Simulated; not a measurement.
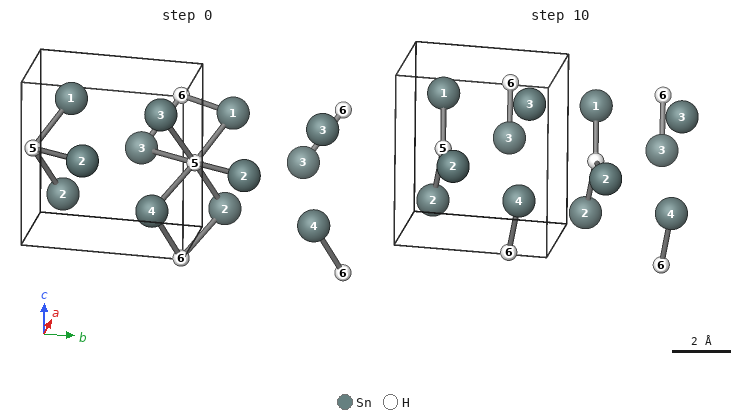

The structure of solid Sn2H (a generated structure, set up in P1) (coarse preliminary run) before (left) and after (right) a relaxation, at one scale.

Style: ball-and-stick. Shown: the cell of the calculation, repeated 1 × 2 × 1 with one cell outlined, from a free direction.

Method: DFT PBE, scalar-relativistic, plane waves, PAW. Settings: plane-wave cutoff 420 eV; k-point mesh 6 × 4 × 4; occupations gaussian; smearing width 0.2 eV; no spin polarisation; cell and atoms relaxed; force threshold 0.025 eV/Å; at most 60 steps.

**What changed between the two?**

The energy falls by 0.771 eV per cell of the calculation in 9 accepted moves (10 points after the start). The largest force component goes from 0.23 to 0.019 eV/Å. Pressure: −0.23 GPa at the start and −0.02 GPa at the end. The SCF was repeated once at an unchanged geometry on a basis and grid sized afresh for the cell, which shifted the energy by 2.1 meV per cell of the calculation at most. The largest moves relative to the cell, 1.29 Å, are those of H5 and H6. H6 goes along −b. Largest moves by element: H 1.29 Å, Sn 0.35 Å. The drawn cell changes as follows: a 3.403 → 3.511 Å (+3.2 %), b 5.791 → 5.455 Å (−5.8 %), c 6.050 → 6.320 Å (+4.5 %), α 91.1° → 90.2°, β 89.3° → 89.6°, γ 90.3° → 90.0°; the volume changes by +1.5 %. Among the contacts that change: Sn3–H5 2.503 → 3.484 Å, Sn1–H6 2.509 → 3.461 Å, Sn3–H5 (another image) 2.573 → 3.499 Å, Sn1–H6 (another image) 2.594 → 3.487 Å. The space group, which depends on the tolerance, stays P1 (No. 1). Cost: 4.1 min on 1 thread of Arm Neoverse V1 (shared host), peak memory 0.44 GiB.
